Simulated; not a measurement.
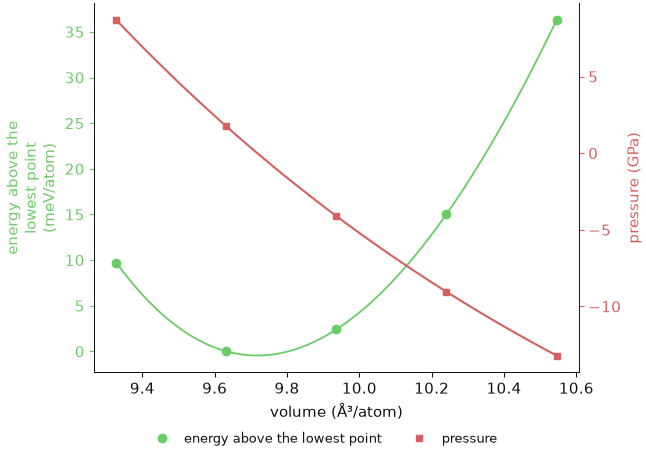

The plot gives the computed energy above the lowest point and pressure against volume for ZnO, space group Fm-3m (No. 225) (one of a set of cubic test structures, which need not be the stable phase).

Calculation (development build): equation of state of a cubic crystal from periodic Kohn-Sham density functional theory without spin, third-order Birch-Murnaghan fit to the free energies; pressure corrected for the finite basis. Level: r2SCAN.

| setting | value |
| --- | --- |
| structure type | rock salt |
| atoms in cell | 2 |
| space group number | 225 |
| lattice centring | face-centred primitive |
| k mesh | 13×13×13 |
| occupation method | Fermi–Dirac |
| occupation width | 0.1 eV |
| wave cutoff | 500 eV |
| datasets | soft-1 PAW |
| density tolerance | 1e−07 eV |
| bands | 13 |
| density cutoff ratio | 4 |
| search for lower states | default |

Give the fitted equation-of-state parameters.

Answer. A third-order Birch–Murnaghan fit gives V0 = 9.72 Å³/atom, B0 = 194 GPa and B′ = 4.5.

How does the pressure vary with volume?

Answer. It falls from 8.7 GPa at volume 9.33 Å³/atom to −13.2 GPa at 10.55 Å³/atom, and changes sign near 9.72 Å³/atom.

Keep in mind: cubic model structure, not the ambient form.

The computed values:

| volume (Å³/atom) | energy above the lowest point (meV/atom) | pressure (GPa) |
| --- | --- | --- |
| 9.33 | 9.7 | 8.7 |
| 9.63 | 0.0 | 1.7 |
| 9.94 | 2.4 | −4.1 |
| 10.24 | 15.0 | −9.0 |
| 10.55 | 36.3 | −13.2 |
